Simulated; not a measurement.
Run report: SnI$_{2}$, band-structure calculation

The run: band-structure calculation of SnI$_{2}$ (3 atoms in the cell). Method and program: DFT, HSE06 with spin-orbit coupling, plane waves, PAW (unnamed code).

The structure was built on a prototype by a generator. The geometry comes from this level: r2SCAN.

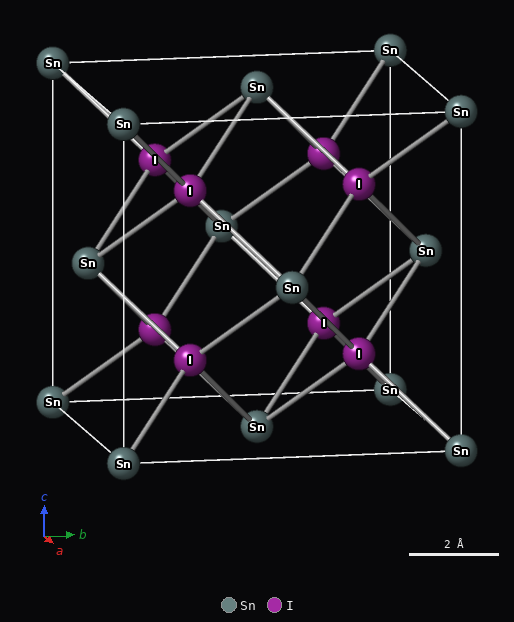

*The input geometry (ball-and-stick view of the cell 4 times as large as that of the calculation, set on its symmetry axes, seen slightly off an axis).*

Input
```yaml
crystal:
  lattice:
    - [0.0, 3.9144020354, 3.9144020354]
    - [3.9144020354, 0.0, 3.9144020354]
    - [3.9144020354, 3.9144020354, 0.0]
  atoms:
    - { symbol: Sn, position: [0.0, 0.0, 0.0] }
    - { symbol: I, position: [0.25, 0.25, 0.25] }
    - { symbol: I, position: [0.75, 0.75, 0.75] }
kpoints:
  mp_grid: { grid: [4, 4, 4] }
  band_path:
    path:
      - [0.0, 0.0, 0.0]
      - [0.5, 0.0, 0.5]
      - [0.625, 0.25, 0.625]
      - [0.375, 0.375, 0.75]
      - [0.5, 0.5, 0.5]
      - [0.5, 0.25, 0.75]
      - [0.0, 0.5, 0.5]
      - [0.0, 0.234375, 0.234375]
    npoints: 1
hamiltonian:
  xc: hse06
scf:
  occupations: { method: fixed }
  n_extra_bands: 8
magnetization:
  noncollinear: true
  spin_orbit: true
output:
  eigenvalues: true
```

Run on 2 threads of Intel Xeon (Granite Rapids), 128 GiB of memory available, shared host.

Run as:
```bash
dft run input.yaml --threads 2 --pin off --max-ram 2211MiB --backend cpu --events-out ev --progress --plain --runs-dir out
```

The program's output
```
scf.n_extra_bands = 8 over 48 filled bands (N_el = 48.0): the run solves 56 bands
Engine: dft, x86_64-unknown-linux-gnu
Pseudopotentials: kind: paw_fr
Pseudopotential: Sn, paw_fr, valence charge 14, recommended cutoff 420 eV (normal), Sn.paw#standard-fr
Pseudopotential: I, paw_fr, valence charge 17, recommended cutoff 420 eV (normal), I.paw#standard-fr
Functional definition: HSE06
  parameter a = 0.25
  parameter omega = 0.11/bohr
  exchange = pbe_x - a*pbe_x_sr(omega) + a*exact_x_sr(omega)
  correlation = pbe_c
davidson cushion auto → on  (no smearing: the cushion is to keep the highest requested band from converging to the state above it; pin scf.eigensolver.cushion to override)
non-collinear run that drives no moment, with spin-orbit: no starting moment large enough to seed its density (crystal.atoms[].spin), no starting occupations that ask for one, no magnetisation constraint and no magnetic field, so the semilocal B_xc is pinned to zero
Crystal: 3 atoms, lattice volume = 119.957 Å³
Basis set: ecut = 420 eV, 2397 PW (Γ)
Bands: 56, of which v1, the nominal top of the filled ones, is band 48 counted from 1 (47 counted from 0)
Symmetry: 48 space group operations + 48 with time reversal
Magnetic group: BNS 225.117 (UNI 1619), of the structure as read, at distance tolerance 4.9e-5 Å
k-points: 8 of 64
Projection manifold: j_resolved (fully-relativistic pseudo-atomic orbitals)
Non-local potential: Sn, projectors of the file, l = 0: 2, l = 1: 4, l = 2: 4, l = 3: 4
Non-local potential: I, projectors of the file, l = 0: 2, l = 1: 4, l = 2: 4, l = 3: 4
PAW form: soft (Blöchl's): semilocal exchange-correlation on the pseudo side does not see the compensation charge
PAW frozen core: Sn, regenerated for the run's functional, and the local potential with it (the file was generated under x = pbe(κ = 0.804, μ = 0.2195149727645171), c = pbe(β = 0.06672455060314922))
PAW frozen core: I, regenerated for the run's functional, and the local potential with it (the file was generated under x = pbe(κ = 0.804, μ = 0.2195149727645171), c = pbe(β = 0.06672455060314922))
PAW one-centre angular grid: Sn, 590 points (default); XC on 96 Gauss nodes
PAW one-centre angular grid: I, 590 points (default); XC on 205 of its mesh's 2799 points in the sphere
Initial density: superposition of atomic densities (chi_scale 0.1, normalization cell, long waves kept (reshape's long-wave potential 0.00 eV rms))
Initial wavefunctions: pseudopotential atomic-orbital guess
Functional: x = pbe(κ = 0.804, μ = 0.2195149727645171), c = pbe(β = 0.06672455060314922), warm-up for x = pbe(κ = 0.804, μ = 0.2195149727645171) + 0.25 (exact − pbe) at short range (hse, ω = 0.20786987370883472 Å⁻¹), c = pbe(β = 0.06672455060314922); HSE06 as pw.x's `hse` composes it (authors' and Libxc's form: `xc: wpbeh`)
SCF iter   1: F=—  HF=-21059.622188 eV  |F-HF|=—  |Δ(HF+E_count)|=         —  Δρ=2.22e-2  dr2=9.47e-1  dr2_m=0.00e0 (ungated)  ethr=1.00e-1  |M|=0.00e0 ∫|m|=0.00e0 μB  |m|>n=0.0e0 m-floor=0.0e0 τ_xc=0.0e0  β_m=0.30  ⟨swp⟩=6.5  Hψ=1529  notcnv=0
preconditioner: auto → none  [insulator: Δε(μ)=0.858 eV  Ē_g=7.853 eV  n_scr=26 (ndim 8)  ℏωp=14.4 eV  f_vac=0.113]
SCF iter   2: F=—  HF=-21059.403594 eV  |F-HF|=—  |Δ(HF+E_count)|=   2.19e-1  Δρ=9.53e-3  dr2=9.63e-2  dr2_m=0.00e0 (ungated)  ethr=1.97e-3  |M|=0.00e0 ∫|m|=0.00e0 μB  |m|>n=0.0e0 m-floor=0.0e0 τ_xc=0.0e0  β_m=0.34  ⟨swp⟩=4.5  Hψ=1354  notcnv=0  defer=6
SCF iter   3: F=—  HF=-21059.395193 eV  |F-HF|=—  |Δ(HF+E_count)|=   8.40e-3  Δρ=4.84e-3  dr2=2.27e-2  dr2_m=0.00e0 (ungated)  ethr=2.01e-4  |M|=0.00e0 ∫|m|=0.00e0 μB  |m|>n=0.0e0 m-floor=0.0e0 τ_xc=0.0e0  β_m=0.55  ⟨swp⟩=3.6  Hψ=1153  notcnv=0  defer=4
iter 4 solved again at ethr=1.53e-6 eV; its pass at ethr=4.73e-5 eV (dr2=7.35e-4 eV) is discarded
SCF iter   4: F=—  HF=-21059.400163 eV  |F-HF|=—  |Δ(HF+E_count)|=   4.97e-3  Δρ=9.36e-4  dr2=7.30e-4  dr2_m=0.00e0 (ungated)  ethr=1.53e-6  |M|=0.00e0 ∫|m|=0.00e0 μB  |m|>n=0.0e0 m-floor=0.0e0 τ_xc=0.0e0  β_m=0.61  ⟨swp⟩=5.1  Hψ=2519  notcnv=0  defer=5
SCF iter   5: F=-21059.400422 eV  HF=-21059.400410 eV  |F-HF|=1.21e-5  |Δ(HF+E_count)|=   2.47e-4  Δρ=2.25e-4  dr2=2.43e-5  dr2_m=0.00e0 (ungated)  ethr=1.52e-6  |M|=0.00e0 ∫|m|=0.00e0 μB  |m|>n=0.0e0 m-floor=0.0e0 τ_xc=0.0e0  ⟨swp⟩=4.0  Hψ=1245  notcnv=0
SCF 1 stopped early in 5 iterations: F = -21059.400422 eV  dr2 = 2.43e-5
  greatest PAW one-centre occupation: 0.999 electrons in one spin orbital (limit 2), on the I atom at site 2 (counted from 0), in its partial waves of l = 2
Projection manifold: j_resolved (fully-relativistic pseudo-atomic orbitals)
Initial density: handed on by an earlier stage of this run
Initial wavefunctions: those handed on with the density
Functional: x = pbe(κ = 0.804, μ = 0.2195149727645171) + 0.25 (exact − pbe) at short range (hse, ω = 0.20786987370883472 Å⁻¹), c = pbe(β = 0.06672455060314922); HSE06 as pw.x's `hse` composes it (authors' and Libxc's form: `xc: wpbeh`)
Exchange kernel: α = 0.2500, screened, ω = 0.2079 Å⁻¹, Wigner–Seitz truncation, v(0) = 1046.0397 eV·Å³, q-mesh 4×4×4, nearest image of the exchange supercell L = 22.14 Å, pair-density grid 20×20×20, without the augmentation charges, whose exchange is taken in its separable form by FFT convolution over the k-point mesh (sized by the pseudopotential files, 32×32×32 at the most), smooth part of the exact exchange by density-matrix convolution
Frozen-core exchange: fock
SCF iter   1: F=—  HF=-21058.253006 eV  |F-HF|=—  |Δ(HF+E_count)|=         —  Δρ=3.84e-3  dr2=4.12e-2  dr2_m=0.00e0 (ungated)  ethr=5.06e-7  |M|=0.00e0 ∫|m|=0.00e0 μB  |m|>n=0.0e0 m-floor=0.0e0 τ_xc=0.0e0  β_m=0.30  ⟨swp⟩=8.0  Hψ=2350  notcnv=0
preconditioner: auto → none  [insulator: Δε(μ)=2.040 eV  Ē_g=9.287 eV  n_scr=26 (ndim 8)  ℏωp=14.4 eV  f_vac=0.129]
SCF iter   2: F=—  HF=-21058.240021 eV  |F-HF|=—  |Δ(HF+E_count)|=   1.30e-2  Δρ=1.72e-3  dr2=4.81e-3  dr2_m=0.00e0 (ungated)  ethr=5.06e-7  |M|=0.00e0 ∫|m|=0.00e0 μB  |m|>n=0.0e0 m-floor=0.0e0 τ_xc=0.0e0  β_m=0.50  ⟨swp⟩=5.0  Hψ=1544  notcnv=0
SCF iter   3: F=—  HF=-21058.247279 eV  |F-HF|=—  |Δ(HF+E_count)|=   7.26e-3  Δρ=7.14e-4  dr2=6.16e-4  dr2_m=0.00e0 (ungated)  ethr=5.06e-7  |M|=0.00e0 ∫|m|=0.00e0 μB  |m|>n=0.0e0 m-floor=0.0e0 τ_xc=0.0e0  β_m=0.50  ⟨swp⟩=4.0  Hψ=1664  notcnv=0
SCF iter   4: F=—  HF=-21058.247093 eV  |F-HF|=—  |Δ(HF+E_count)|=   1.86e-4  Δρ=1.82e-4  dr2=7.30e-5  dr2_m=0.00e0 (ungated)  ethr=5.06e-7  |M|=0.00e0 ∫|m|=0.00e0 μB  |m|>n=0.0e0 m-floor=0.0e0 τ_xc=0.0e0  β_m=0.58  ⟨swp⟩=3.9  Hψ=1200  notcnv=0
SCF iter   5: F=—  HF=-21058.247164 eV  |F-HF|=—  |Δ(HF+E_count)|=   7.05e-5  Δρ=6.31e-5  dr2=1.04e-5  dr2_m=0.00e0 (ungated)  ethr=1.27e-7  |M|=0.00e0 ∫|m|=0.00e0 μB  |m|>n=0.0e0 m-floor=0.0e0 τ_xc=0.0e0  β_m=0.58  ⟨swp⟩=3.0  Hψ=1396  notcnv=0
SCF iter   6: F=-21058.247161 eV  HF=-21058.247162 eV  |F-HF|=6.36e-7  |Δ(HF+E_count)|=   2.34e-6  Δρ=2.09e-5  dr2=2.23e-6  dr2_m=0.00e0 (ungated)  ethr=1.84e-8  |M|=0.00e0 ∫|m|=0.00e0 μB  |m|>n=0.0e0 m-floor=0.0e0 τ_xc=0.0e0  ⟨swp⟩=4.0  Hψ=1212  notcnv=0
SCF 2 stopped early in 6 iterations: F = -21058.247161 eV  dr2 = 2.23e-6
  greatest PAW one-centre occupation: 0.998 electrons in one spin orbital (limit 2), on the I atom at site 2 (counted from 0), in its partial waves of l = 2
hybrid outer 1: dexx = +9.106e-3 eV, tail = 6.77e-5 eV
Projection manifold: j_resolved (fully-relativistic pseudo-atomic orbitals)
Exchange kernel: α = 0.2500, screened, ω = 0.2079 Å⁻¹, Wigner–Seitz truncation, v(0) = 1046.0397 eV·Å³, q-mesh 4×4×4, nearest image of the exchange supercell L = 22.14 Å, pair-density grid 20×20×20, without the augmentation charges, whose exchange is taken in its separable form by FFT convolution over the k-point mesh (sized by the pseudopotential files, 32×32×32 at the most), smooth part of the exact exchange by density-matrix convolution
Frozen-core exchange: fock
SCF iter   1: F=—  HF=-21058.246795 eV  |F-HF|=—  |Δ(HF+E_count)|=         —  Δρ=4.17e-5  dr2=3.16e-6  dr2_m=0.00e0 (ungated)  ethr=7.05e-7  |M|=0.00e0 ∫|m|=0.00e0 μB  |m|>n=0.0e0 m-floor=0.0e0 τ_xc=0.0e0  β_m=0.30  ⟨swp⟩=3.8  Hψ=1060  notcnv=0
preconditioner: auto → none  [insulator: Δε(μ)=1.966 eV  Ē_g=9.228 eV  n_scr=26 (ndim 8)  ℏωp=14.4 eV  f_vac=0.129]
iter 2 solved again at ethr=4.13e-10 eV; its pass at ethr=5.01e-9 eV (dr2=1.98e-7 eV) is discarded
SCF iter   2: F=—  HF=-21058.246794 eV  |F-HF|=—  |Δ(HF+E_count)|=   5.11e-7  Δρ=1.41e-5  dr2=2.98e-7  dr2_m=0.00e0 (ungated)  ethr=4.13e-10  |M|=0.00e0 ∫|m|=0.00e0 μB  |m|>n=0.0e0 m-floor=0.0e0 τ_xc=0.0e0  β_m=0.65  ⟨swp⟩=2.4  Hψ=2379  notcnv=0
SCF iter   3: F=—  HF=-21058.246795 eV  |F-HF|=—  |Δ(HF+E_count)|=   9.04e-7  Δρ=1.49e-5  dr2=6.52e-7  dr2_m=0.00e0 (ungated)  ethr=4.13e-10  |M|=0.00e0 ∫|m|=0.00e0 μB  |m|>n=0.0e0 m-floor=0.0e0 τ_xc=0.0e0  β_m=0.65  ⟨swp⟩=4.4  Hψ=1598  notcnv=0
SCF iter   4: F=—  HF=-21058.246795 eV  |F-HF|=—  |Δ(HF+E_count)|=   2.15e-7  Δρ=7.74e-6  dr2=1.52e-7  dr2_m=0.00e0 (ungated)  ethr=4.13e-10  |M|=0.00e0 ∫|m|=0.00e0 μB  |m|>n=0.0e0 m-floor=0.0e0 τ_xc=0.0e0  β_m=0.56  ⟨swp⟩=4.0  Hψ=1516  notcnv=0
SCF iter   5: F=-21058.246795 eV  HF=-21058.246795 eV  |F-HF|=8.40e-10  |Δ(HF+E_count)|=   6.34e-8  Δρ=8.60e-7  dr2=3.05e-9  dr2_m=0.00e0 (ungated)  ethr=2.99e-10  |M|=0.00e0 ∫|m|=0.00e0 μB  |m|>n=0.0e0 m-floor=0.0e0 τ_xc=0.0e0  ⟨swp⟩=3.2  Hψ=1186  notcnv=0
SCF 3 converged in 5 iterations: F = -21058.246795 eV  dr2 = 3.05e-9
```

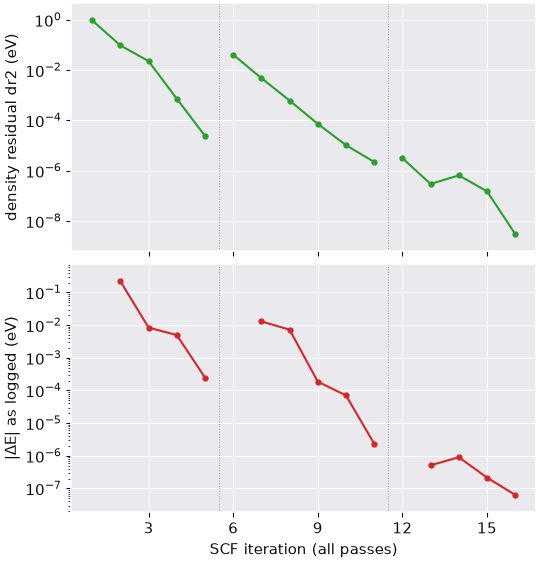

*Convergence of the self-consistent field: density residual dr2 and size of the energy change against the SCF iteration. The run starts with a semilocal functional; after that each stretch between dotted lines is one SCF of the hybrid functional between two exact rebuilds of the exchange operator by the outer loop. Early passes are stopped at a loose threshold.*

The passes take 5, 6 and 5 iterations.

```
hybrid outer 2: dexx = +7.283e-7 eV, tail = 2.51e-8 eV, Δε = 6.37e-3 eV (about 2.16e-4 eV left of the loop's levels)
NSCF: frozen V_eff on 8 k-points
hybrid SCF converged: 2 outer / 11 inner (+5 warm-up), last move |dexx| = 7.28e-7 eV, tail = 2.51e-8 eV
Magnetization: |M| = 0.0000 μB,  M = (+0.0000, +0.0000, +0.0000) μB
Absolute magnetization: 0.0000 μB (∫|m|)
  site 0: m = (+0.0000, +0.0000, +0.0000) μB, |m| = 0.0000 μB  (R = 1.40 Å)
  site 1: m = (+0.0000, +0.0000, +0.0000) μB, |m| = 0.0000 μB  (R = 1.40 Å)
  site 2: m = (+0.0000, +0.0000, +0.0000) μB, |m| = 0.0000 μB  (R = 1.40 Å)
Free energy (F): -21058.246795 eV
Frozen-core exchange: fock
Harris-Foulkes:  -21058.246795 eV  (|F-HF|=8.40e-10)
Internal energy: -21058.246795 eV  (E = F + TS)
E sigma→0 (E₀):  -21058.246795 eV
Fermi energy:    5.059325 eV
--- Per-component energies (eV) ---
  E_band       = -1007.327180
  E_kinetic    = 560.146982
  E_local      = -5176.394782  (includes V_loc(G=0)·N_el)
  E_nonlocal   = -215.433582
  E_hartree    = 2729.345714
  E_xc         = -507.611039
  E_vxc        = -282.890597  (∫ρ·V_xc dr)
  E_exx        = -136.177264  (= α·E_x^exact, valence–valence)
  E_paw        = -13766.743165  (= ΣΔE_a)
  E_vpaw       = -1079.089008  (= ΣTr[D̂ρ^β])
  E_aug_tail   = -0.000025  (compensation charges beyond the density's cutoff)
  E_ewald      = -4544.942664
  E_core_change = -0.436968  (= ΣΔE_core)
  E_smearing   = -0.000000  (= −TS)
  E_closure    = -0.000000  (closes the sum)
  Σ components = -21058.246795   (vs F -21058.246795, Δ=3.64e-12)
--- Band table (eV; the first three rows and the last of 8) ---
  k-point 0: bands = ["-42.4537", "-42.4537", "-42.4537", "-42.4537", "-42.4529", "-42.4529", "-42.4529", "-42.4529", "-40.7091", "-40.7091", "-40.7091", "-40.7091", "-40.7091", "-40.7091", "-40.7084", "-40.7084", "-40.7075", "-40.7075", "-40.7075", "-40.7075", "-18.9766", "-18.9766", "-18.9766", "-18.9766", "-17.9119", "-17.9119", "-17.9100", "-17.9100", "-17.9100", "-17.9100", "-8.4551", "-8.4551", "-6.9746", "-6.9746", "-0.2576", "-0.2576", "1.8226", "1.8226", "2.7562", "2.7562", "2.7562", "2.7562", "2.9561", "2.9561", "3.9658", "3.9658", "3.9658", "3.9658", "7.0243", "7.0243", "7.6821", "7.6821", "7.6821", "7.6821", "11.5110", "11.5110"]
  k-point 1: bands = ["-42.4535", "-42.4535", "-42.4535", "-42.4535", "-42.4530", "-42.4530", "-42.4530", "-42.4530", "-40.7090", "-40.7090", "-40.7089", "-40.7089", "-40.7089", "-40.7089", "-40.7085", "-40.7085", "-40.7077", "-40.7077", "-40.7077", "-40.7077", "-18.9765", "-18.9765", "-18.9764", "-18.9764", "-17.9118", "-17.9118", "-17.9102", "-17.9102", "-17.9096", "-17.9096", "-8.2238", "-8.2238", "-7.1630", "-7.1630", "-0.9978", "-0.9978", "1.8256", "1.8256", "2.5811", "2.5811", "2.6959", "2.6959", "2.9484", "2.9484", "3.7197", "3.7197", "4.7031", "4.7031", "7.6941", "7.6941", "8.1199", "8.1199", "8.2200", "8.2200", "12.3750", "12.3750"]
  k-point 2: bands = ["-42.4533", "-42.4533", "-42.4533", "-42.4533", "-42.4533", "-42.4533", "-42.4532", "-42.4532", "-40.7087", "-40.7087", "-40.7087", "-40.7087", "-40.7083", "-40.7083", "-40.7083", "-40.7083", "-40.7083", "-40.7083", "-40.7083", "-40.7083", "-18.9764", "-18.9764", "-18.9763", "-18.9763", "-17.9117", "-17.9117", "-17.9103", "-17.9103", "-17.9093", "-17.9093", "-7.6909", "-7.6909", "-7.6520", "-7.6520", "-1.5905", "-1.5905", "1.9193", "1.9193", "2.6789", "2.6789", "2.6877", "2.6877", "2.6979", "2.6979", "3.4435", "3.4435", "4.9362", "4.9362", "8.4505", "8.4505", "9.0121", "9.0121", "9.4284", "9.4284", "12.2254", "12.2254"]
  k-point 7: bands = ["-42.4535", "-42.4535", "-42.4535", "-42.4535", "-42.4530", "-42.4530", "-42.4530", "-42.4530", "-40.7089", "-40.7089", "-40.7088", "-40.7088", "-40.7087", "-40.7087", "-40.7087", "-40.7087", "-40.7078", "-40.7078", "-40.7078", "-40.7078", "-18.9765", "-18.9765", "-18.9761", "-18.9761", "-17.9118", "-17.9118", "-17.9100", "-17.9100", "-17.9095", "-17.9095", "-7.6030", "-7.6030", "-7.6017", "-7.6017", "-2.2042", "-2.2042", "0.9981", "0.9981", "2.4888", "2.4888", "2.5399", "2.5399", "3.8810", "3.8810", "4.8295", "4.8295", "4.9932", "4.9932", "8.6013", "8.6013", "8.9181", "8.9181", "9.0882", "9.0882", "12.2511", "12.2511"]
```

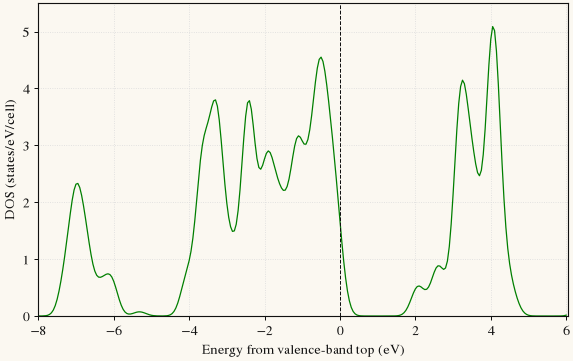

*Density of states (the curve is built from the levels of the k mesh with Gaussians 0.4 eV wide, which also blur the band edges), with energies from the valence-band top.*

There is a gap of 1.96 eV on the k-point mesh. Small ripples come from the finite k-point mesh.

Summary

- outcome: converged
- space group (tolerance 0.01 Å): Fm-3m (225)
- electrons treated: 48
- free energy: −21058.2468 eV
- Fermi energy: 5.059 eV
- gap on the k-point mesh: 1.96 eV
- net moment of the cell: 0.00 μB
- integrated absolute moment: 0.00 μB
- wall time: 6.6 min (CPU time 13 min)
- peak memory: 1.8 GiB
